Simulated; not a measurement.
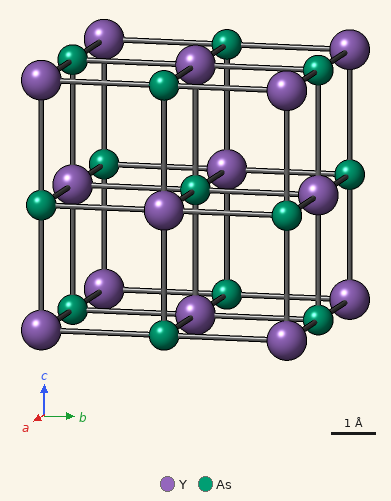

Phonons of crystalline YAs (a generated structure) at a fixed volume, space group Fm-3m (No. 225), at the zone centre. Style: ball-and-stick. Shown: the conventional cell (4 times the calculation's cell), slightly off an axis. Lengths and directions refer to the drawn axes.

These are results of DFT LDA, scalar-relativistic, plane waves, PAW, not measurements. Settings: plane-wave cutoff 420 eV; k-point mesh 12 × 12 × 12; occupations fermi dirac; smearing width 0.15 eV; no spin polarisation.

The frequencies depend somewhat on the k-mesh and the smearing.

**List the optical modes.**

The calculation's cell holds 2 atoms, so there are 3 optical modes, in 1 level. The optical modes span T₁u. No level is unstable.

```tsv
level	symmetry	frequency (cm⁻¹)	activity
1	T₁u	178	infrared-active
```

In this calculation the crystal has no gap, so free carriers would screen its infrared response.

The modes drawn as arrows (one member of each degenerate set):

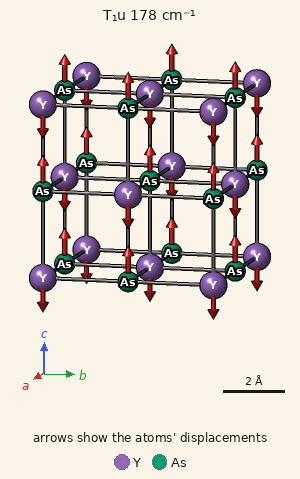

Timing: the LDA phonon run behind this took 22 s of wall time on one thread of Intel Xeon 6975P-C (Granite Rapids), with a peak memory of 0.7 GiB. The command was `dft run input.yaml --threads 1 --pin off --max-ram 1228MiB --backend cpu --events-out ev --progress --plain --runs-dir out`. The host was shared, so the time is rough. The program was a development build.
